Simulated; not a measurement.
# In3SbAs2: band-structure calculation

The run: band-structure calculation of In3SbAs2 (6 atoms in the cell). Method and program: DFT PBE, scalar-relativistic, plane waves, PAW, no spin polarisation.

The structure was made by a generator, so it may or may not be a known phase. Figures and captions count atoms from 1; the log counts them from 0 in places.

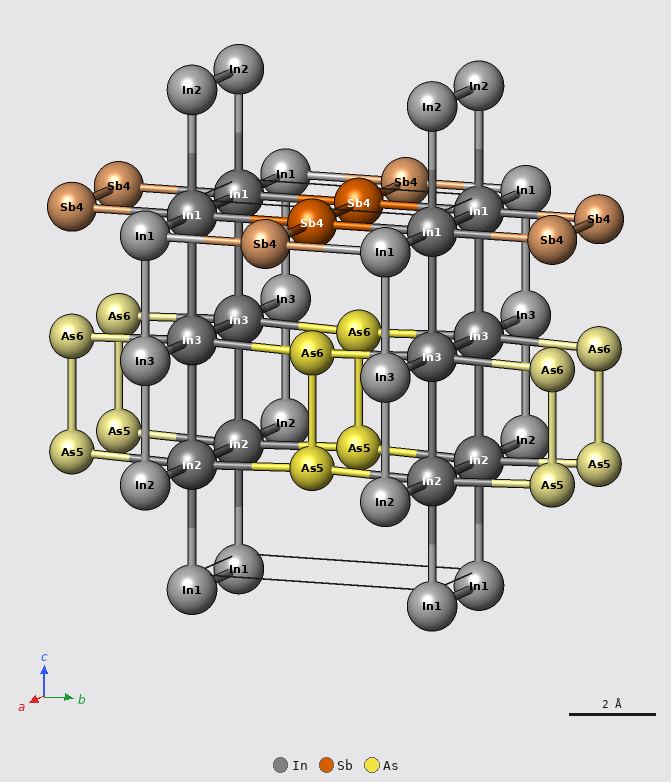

Figure 1. The structure as given in the input (ball-and-stick view of the cell of the calculation, seen slightly off an axis; neighbours outside the cell are drawn fainter; atoms are numbered from 1 in the order of the input).

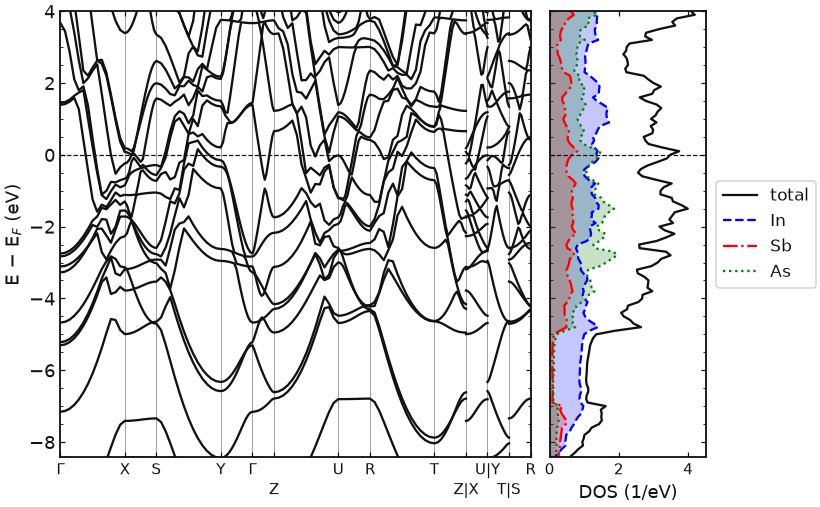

Figure 2. Band structure along Γ–X–S–Y–Γ–Z–U–R–T–Z|X–U|Y–T|S–R and density of states (projected on Löwdin-orthogonalised atomic shells), with energies from the Fermi level. Bands cross the Fermi level: a metal at this level of theory.

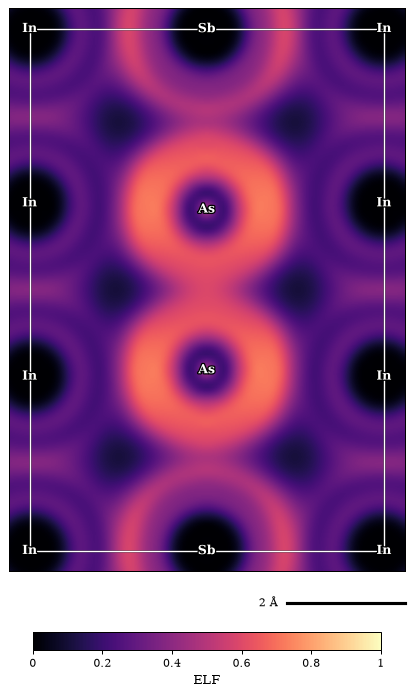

Figure 3. ELF on the (100) plane of the conventional cell. Atoms in the plane: In, Sb and As. As–As (2.72 Å): the ELF peaks at about 0.65 between the atoms. In–In (2.94 Å): the ELF is about 0.40 at the midpoint (no localised pair between them). In–Sb (3.00 Å): the ELF is about 0.50 at the midpoint (no shared electron pair). In–As (3.01 Å): the ELF peaks at about 0.70 in the valence shell of As, 0.9 Å from its nucleus, and drops to about 0.20 between the two atoms. In a PAW calculation such maps are meaningful between the atoms, not at the nuclei.

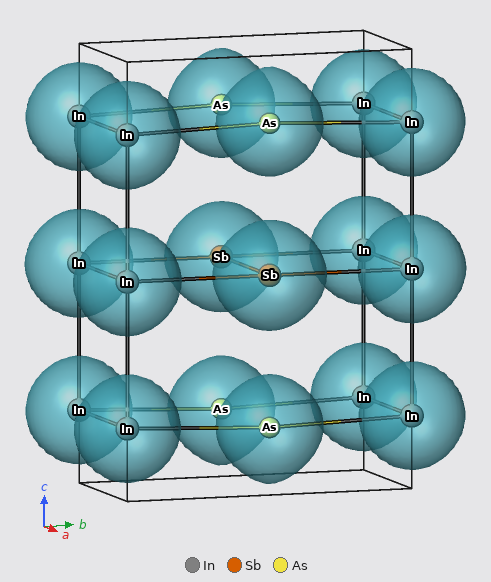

Figure 4. Isosurface of the valence electron density at 0.4 e/Å³ (cyan), seen slightly off an axis. Sticks mark near contacts. The outline is the cell set on symmetry axes. At this value the density breaks into separate islands; it holds about 80 % of the electrons treated as valence (semicore included). It is pinched off along the As–As (2.72 Å), In–In (2.94 Å), Sb–Sb (2.96 Å) and In–Sb (3.00 Å) contacts. On the grid the lowest density along these lines, outside the cores, is 0.34 e/Å³ (As–As, 2.72 Å), 0.23 e/Å³ (In–In, 2.94 Å), 0.3 e/Å³ (Sb–Sb, 2.96 Å) and 0.25 e/Å³ (In–Sb, 3.00 Å).

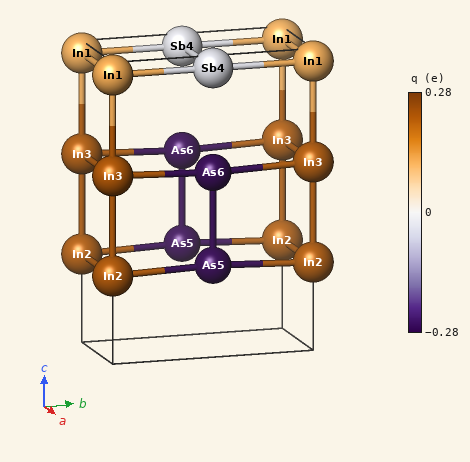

Figure 5. Bader charges, as the colour of each atom (ball-and-stick view of the cell of the calculation, seen slightly off an axis; atoms are numbered from 1 in the order of the input). By element: In +0.12 to +0.22, Sb −0.03 and As −0.27 e.

The input and output of the run follow.

Input
```yaml
crystal:
  lattice:
    - [2.9617328929, 0.0, 0.0]
    - [0.0, 6.0074378584, 0.0]
    - [0.0, 0.0, 8.850741607]
  atoms:
    - { symbol: In, position: [0.0, 0.0, -0.041722032] }
    - { symbol: In, position: [0.0, 0.0, 0.2923210715] }
    - { symbol: In, position: [0.0, 0.0, 0.6242515126] }
    - { symbol: Sb, position: [0.0, 0.5, 0.9584067727] }
    - { symbol: As, position: [0.0, 0.5, 0.3045150268] }
    - { symbol: As, position: [0.0, 0.5, 0.6122276483] }
basis:
  ecutwfc: 420
kpoints:
  mp_grid: { grid: [12, 8, 4] }
  band_path:
    path:
      - [[0.0, 0.0, 0.0], [0.5, 0.0, 0.0], [0.5, 0.5, 0.0], [0.0, 0.5, 0.0], [0.0, 0.0, 0.0], [0.0, 0.0, 0.5], [0.5, 0.0, 0.5], [0.5, 0.5, 0.5], [0.0, 0.5, 0.5], [0.0, 0.0, 0.5]]
      - [[0.5, 0.0, 0.0], [0.5, 0.0, 0.5]]
      - [[0.0, 0.5, 0.0], [0.0, 0.5, 0.5]]
      - [[0.5, 0.5, 0.0], [0.5, 0.5, 0.5]]
    npoints: 14
hamiltonian:
  xc: pbe
scf:
  occupations: { method: gaussian, width: 0.1 }
  n_extra_bands: 15
output:
  forces: true
  stress: true
  eigenvalues: true
  populations: true
  dos: { projected: true, de: 0.02, nscf_kmesh: { grid: [15, 10, 5] } }
  bader: true
  write_density: true
  write_potential: true
  elf: true
  volumetric_format: npy
```

Launched with:
```bash
dft run input.yaml --threads 1 --pin off --max-ram 2560MiB --backend cpu --events-out ev --progress --plain --runs-dir out
```

Output
```
scf.n_extra_bands = 15 over 42 filled bands (N_el = 84.0): the run solves 57 bands
Engine: dft, x86_64-unknown-linux-gnu
Pseudopotentials: kind: paw
Pseudopotential: In, paw, valence charge 13, recommended cutoff 420 eV (normal), In.paw
Pseudopotential: Sb, paw, valence charge 15, recommended cutoff 420 eV (normal), Sb.paw
Pseudopotential: As, paw, valence charge 15, recommended cutoff 420 eV (normal), As.paw
Functional definition: PBE
  parameter kappa = 0.804
  parameter beta = 0.06672455060314922
  exchange = pbe_x(kappa = kappa, mu = beta*pi^2/3)
  correlation = pbe_c(beta = beta)
Crystal: 6 atoms, lattice volume = 157.476 Å³
Basis set: ecut = 420 eV, 3037 PW (Γ), exchange–correlation on 40×90×120 points (8 copies of the dense FFT grid, shifted against one another)
Bands: 57, of which v1, the nominal top of the filled ones, is band 42 counted from 1 (41 counted from 0)
Symmetry: 4 space group operations
Space group: Pmm2 (ITA 25), of the structure as read, at distance tolerance 5.4e-5 Å
k-points: 105 of 384 (time reversal used)
Non-local potential: In, projectors of the file, l = 0: 2, l = 1: 2, l = 2: 2, l = 3: 2
Non-local potential: Sb, projectors of the file, l = 0: 2, l = 1: 2, l = 2: 2, l = 3: 2
Non-local potential: As, projectors of the file, l = 0: 2, l = 1: 2, l = 2: 3, l = 3: 1
PAW form: soft (Blöchl's): semilocal exchange-correlation on the pseudo side does not see the compensation charge
PAW one-centre angular grid: In, 590 points (default); XC on 64 Gauss nodes
PAW one-centre angular grid: Sb, 590 points (default); XC on 64 Gauss nodes
PAW one-centre angular grid: As, 590 points (default); XC on 64 Gauss nodes
Initial density: superposition of atomic densities (neutral atoms: chi_scale 0, normalization atom), corrected by the library's trained network
Initial wavefunctions: pseudopotential atomic-orbital guess
Functional: x = pbe(κ = 0.804, μ = 0.2195149727645171), c = pbe(β = 0.06672455060314922)
SCF iter   1: F=—  HF=-32989.576606 eV  |F-HF|=—  |Δ(HF+E_count)|=         —  Δρ=1.14e-3  dr2=4.40e-3  ethr=1.77e-3  ⟨swp⟩=7.6  Hψ=25830  notcnv=0  defer=262
preconditioner: auto → Kerker (q_TF=auto, 2.457 Å⁻¹)  [metal: Δε(μ)=0.014 eV  Ē_g=15.024 eV  σ=0.100 eV  W_gap=0.08  n_scr=36 (ndim 8)  ℏωp=21.7 eV  f_vac=0.000  D(μ)=2.97/eV (n_scr^D=14)]
SCF iter   2: F=—  HF=-32989.572347 eV  |F-HF|=—  |Δ(HF+E_count)|=   4.26e-3  Δρ=8.28e-4  dr2=2.08e-3  ethr=5.24e-6  ⟨swp⟩=2.0  Hψ=10104  notcnv=0  defer=302
SCF iter   3: F=—  HF=-32989.572238 eV  |F-HF|=—  |Δ(HF+E_count)|=   1.09e-4  Δρ=4.58e-4  dr2=3.03e-4  ethr=2.47e-6  ⟨swp⟩=2.0  Hψ=8021  notcnv=0  defer=302
SCF iter   4: F=—  HF=-32989.572143 eV  |F-HF|=—  |Δ(HF+E_count)|=   9.51e-5  Δρ=2.66e-4  dr2=7.59e-5  ethr=3.61e-7  ⟨swp⟩=2.4  Hψ=9273  notcnv=0  defer=302
SCF iter   5: F=—  HF=-32989.572137 eV  |F-HF|=—  |Δ(HF+E_count)|=   5.33e-6  Δρ=7.84e-5  dr2=9.86e-6  ethr=9.03e-8  ⟨swp⟩=2.2  Hψ=9000  notcnv=0  defer=302
SCF iter   6: F=—  HF=-32989.572135 eV  |F-HF|=—  |Δ(HF+E_count)|=   2.14e-6  Δρ=3.77e-5  dr2=2.08e-6  ethr=1.17e-8  ⟨swp⟩=2.0  Hψ=9605  notcnv=0  defer=302
SCF iter   7: F=—  HF=-32989.572135 eV  |F-HF|=—  |Δ(HF+E_count)|=   9.83e-8  Δρ=1.49e-5  dr2=3.01e-7  ethr=2.47e-9  ⟨swp⟩=2.2  Hψ=8314  notcnv=0  defer=302
SCF iter   8: F=-32989.572135 eV  HF=-32989.572135 eV  |F-HF|=6.45e-9  |Δ(HF+E_count)|=   3.27e-8  Δρ=2.45e-6  dr2=1.22e-8  ethr=1.19e-10  ⟨swp⟩=16.2  Hψ=45490  notcnv=0
SCF 1 converged in 8 iterations: F = -32989.572135 eV  dr2 = 1.22e-8
  greatest PAW one-centre occupation: 0.999 electrons in one spin orbital (limit 2), on the As atom at site 4 (counted from 0), in its partial waves of l = 2
NSCF: frozen V_eff on 172 k-points
NSCF: frozen V_eff on 144 k-points
SCF converged after 8 iterations
Free energy (F): -32989.572135 eV
Harris-Foulkes:  -32989.572135 eV  (|F-HF|=6.45e-9)
Internal energy: -32989.557196 eV  (E = F + TS)
E sigma→0 (E₀):  -32989.564665 eV
Entropy (-TS):   -0.014939 eV (-2.490 meV/atom)
Fermi energy:    9.453483 eV
--- Per-component energies (eV) ---
  E_band       = -758.509943
  E_kinetic    = 1134.466479
  E_local      = -8508.635301  (includes V_loc(G=0)·N_el)
  E_nonlocal   = 118.990777
  E_hartree    = 3988.761453
  E_xc         = -942.870919
  E_vxc        = -552.216540  (∫ρ·V_xc dr)
  E_paw        = -20702.880164  (= ΣΔE_a)
  E_vpaw       = -928.647202  (= ΣTr[D̂ρ^β])
  E_aug_tail   = 0.000091  (compensation charges beyond the density's cutoff)
  E_ewald      = -8077.389612
  E_smearing   = -0.014939  (= −TS)
  E_closure    = 0.000000  (closes the sum)
  Σ components = -32989.572135   (vs F -32989.572135, Δ=0.00e0)
--- Forces (eV/Å), atoms counted from 1 ---
  atom   1  In     0.00000000     0.00000000     0.00013359
  atom   2  In     0.00000000    -0.00000000     0.00041074
  atom   3  In     0.00000000     0.00000000    -0.00035833
  atom   4  Sb     0.00000000    -0.00000000    -0.00047512
  atom   5  As     0.00000000    -0.00000000    -0.00002258
  atom   6  As     0.00000000     0.00000000     0.00031182
  max |Σ_I F_I| component: 1.24e-7 eV/Å
--- Stress (GPa, compression-positive) ---
        0.001576      -0.000000       0.000000
       -0.000000      -0.003148      -0.000000
        0.000000      -0.000000       0.006836
  P = ⅓ Tr σ = 0.0018 GPa (0.018 kbar)
--- Band table (eV; the first three rows and the last of 105) ---
  k-point 0: bands = ["-26.2639", "-26.2359", "-26.2332", "-26.2205", "-26.1886", "-26.1811", "-26.1798", "-26.1786", "-26.1750", "-26.1638", "-19.6793", "-19.5187", "-19.5095", "-19.5014", "-19.4760", "-5.6445", "-5.4655", "-5.4047", "-5.3421", "-5.1415", "-5.0820", "-5.0073", "-4.9636", "-4.9318", "-4.9187", "-4.9085", "-4.8499", "-4.8235", "-4.8098", "-4.7442", "-2.8574", "-1.1680", "-1.0580", "2.2960", "4.1484", "4.2354", "4.7798", "6.1772", "6.3420", "6.6211", "6.7028", "10.8447", "10.8985", "13.1215", "13.6538", "14.1343", "14.3015", "14.5298", "14.7816", "15.6568", "16.7775", "16.7830", "18.1406", "18.6650", "19.0517", "19.2092", "19.2479"]
  k-point 1: bands = ["-26.2639", "-26.2359", "-26.2332", "-26.2205", "-26.1886", "-26.1811", "-26.1798", "-26.1786", "-26.1750", "-26.1638", "-19.6793", "-19.5187", "-19.5095", "-19.5014", "-19.4760", "-5.6141", "-5.4821", "-5.4036", "-5.3249", "-5.1761", "-5.1241", "-5.0261", "-4.9905", "-4.9084", "-4.8761", "-4.8715", "-4.8472", "-4.8241", "-4.8093", "-4.7600", "-2.7805", "-1.7255", "-0.4681", "2.4062", "3.3446", "4.8915", "4.9086", "5.5540", "5.7320", "7.0279", "8.2961", "8.9428", "12.4868", "13.0770", "13.1575", "13.2605", "14.1939", "14.7144", "15.3650", "15.7566", "16.8353", "17.3550", "17.7513", "18.4488", "18.9956", "19.3627", "19.4221"]
  k-point 2: bands = ["-26.2639", "-26.2359", "-26.2332", "-26.2205", "-26.1886", "-26.1811", "-26.1798", "-26.1786", "-26.1750", "-26.1638", "-19.6793", "-19.5187", "-19.5095", "-19.5014", "-19.4761", "-5.5642", "-5.5171", "-5.4016", "-5.2850", "-5.2231", "-5.1952", "-5.0054", "-4.9677", "-4.9109", "-4.9083", "-4.8325", "-4.8247", "-4.8088", "-4.8052", "-4.7888", "-2.6668", "-2.0282", "-0.1564", "2.6643", "2.8398", "4.5024", "5.1595", "5.2913", "6.3309", "7.2791", "7.7115", "10.1105", "10.6771", "12.8159", "13.1990", "14.0901", "14.8744", "15.2790", "15.4084", "15.4705", "15.8478", "17.3937", "18.5956", "18.6316", "18.7511", "19.0692", "19.1568"]
  k-point 104: bands = ["-26.2448", "-26.2399", "-26.2305", "-26.2024", "-26.1908", "-26.1893", "-26.1875", "-26.1741", "-26.1666", "-26.1586", "-19.5810", "-19.5565", "-19.5112", "-19.5015", "-19.4236", "-5.3847", "-5.2575", "-5.2276", "-5.2061", "-5.1447", "-5.1406", "-5.1148", "-5.1084", "-5.0678", "-4.9338", "-4.8807", "-4.8772", "-4.7827", "-4.7422", "-4.4965", "-0.5169", "0.6249", "2.6622", "5.1020", "5.1508", "5.2260", "5.2672", "6.8325", "6.9979", "7.3399", "7.4629", "8.3341", "9.8683", "9.9385", "11.1303", "11.8008", "12.4566", "12.6703", "13.1905", "13.2375", "13.5854", "14.5019", "14.5211", "16.1124", "16.1735", "16.3473", "16.6392"]
--- Löwdin populations: 6 sites ---
  site symbol       q [e]
     0     In     13.0628
     1     In     12.9389
     2     In     12.9389
     3     Sb     14.7863
     4     As     15.0635
     5     As     15.0635
  spilling = 0.001740 (of n_electrons = 84.000000)
--- Bader charges: 6 sites ---
  site symbol  charge [e]  shift [e]
     0     In      0.1198     0.0000
     1     In      0.2232     0.0000
     2     In      0.2232     0.0000
     3     Sb     -0.0275     0.0000
     4     As     -0.2693     0.0000
     5     As     -0.2693     0.0000
  estimated error of the sums over rays = 3.2e-4 e
```

File bader_charges.tsv
```
# site	symbol	x_ang	y_ang	z_ang	partial_charge_e	electrons	volume_ang3	relative_density_drop	shared_charge_e	partial_wave_shift_e
# quadrature_error_electrons = 3.2e-4
0	In	0.0000	0.0000	-0.3693	0.11976	48.88024	25.28	-	0.11976	0.00000
1	In	0.0000	0.0000	2.5873	0.22317	48.77683	25.39	-	0.22317	0.00000
2	In	0.0000	0.0000	5.5251	0.22319	48.77681	25.39	-	0.22319	0.00000
3	Sb	0.0000	3.0037	8.4826	-0.02751	51.02751	29.28	-	-0.02751	0.00000
4	As	0.0000	3.0037	2.6952	-0.26932	33.26932	26.07	-	-0.26932	0.00000
5	As	0.0000	3.0037	5.4187	-0.26928	33.26928	26.07	-	-0.26928	0.00000
```

Summary

```json
{"quantity": "outcome", "value": "converged"}
{"quantity": "space group (tolerance 0.01 Å)", "value": "Pmmm (47)"}
{"quantity": "electrons treated", "value": "84"}
{"quantity": "free energy", "value": "−32989.5721 eV"}
{"quantity": "Fermi energy", "value": "9.453 eV"}
{"quantity": "gap on the k-point mesh", "value": "none (metallic)"}
{"quantity": "pressure", "value": "0.00 GPa"}
{"quantity": "largest force (length of the vector)", "value": "under 0.001 eV/Å"}
{"quantity": "hardware", "value": "1 thread of Intel Xeon @ 2.70GHz, 189 GiB of memory available, shared host"}
{"quantity": "wall time", "value": "5 min"}
{"quantity": "peak memory", "value": "1.2 GiB"}
```
